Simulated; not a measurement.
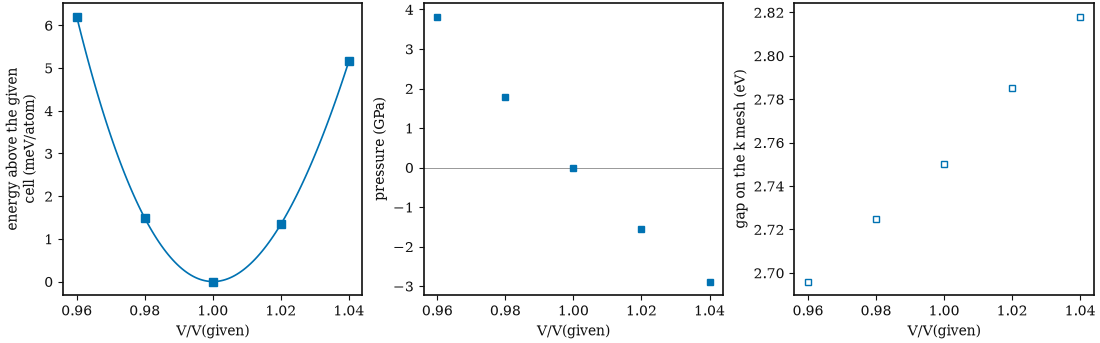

Computed with an electronic-structure code: plane-wave density functional theory, PAW datasets, Gaussian smearing 0.05 eV: equation of state, the given cell scaled in volume with shape and atoms relaxed at each volume (as far as symmetry leaves them free); third-order Birch-Murnaghan fit. Level: PBEsol, no spin polarisation.

PAW set soft_2; wave cutoff 420 eV; k mesh 12×12×12.

Starting cell:
```
Sr O
1.0
    -1.75716    1.75716    3.30684
     1.75716   -1.75716    3.30684
     1.75716    1.75716   -3.30684
Sr O
1 2
Direct
  0.00000 0.00000 0.00000
  0.38819 0.38819 0.00000
  0.61181 0.61181 0.00000
```

Caption: Energy above the given cell, pressure and gap on the k mesh against V/V(given) for SrO₂, space group I4/mmm (No. 139) (cell built by us, not taken from a database).

V(given) is 13.61 Å³/atom.

A third-order Birch–Murnaghan fit gives V0 = 13.61 Å³/atom, B0 = 83.1 GPa and B′ = 5.6. The energy above the given cell is 6.20 meV/atom at V/V(given) 0.96 and 5.16 meV/atom at 1.04; the lowest computed point is at V/V(given) 1.00 (0.00 meV/atom). The pressure falls from 3.816 GPa at V/V(given) 0.96 to −2.884 GPa at 1.04, and changes sign near 1.00. The gap on the k mesh stays open and runs from 2.696 eV at V/V(given) 0.96 to 2.818 eV at 1.04.

Wall time of the runs with 3 atoms in the input, where recorded: PBEsol single point, 11 s; PBEsol fixed-volume relaxation (4 runs), 15 to 17 s each. They ran on 4 threads of Arm Neoverse N1. This isn't a like-for-like benchmark. The hosts were shared with other jobs. The program was a development build.
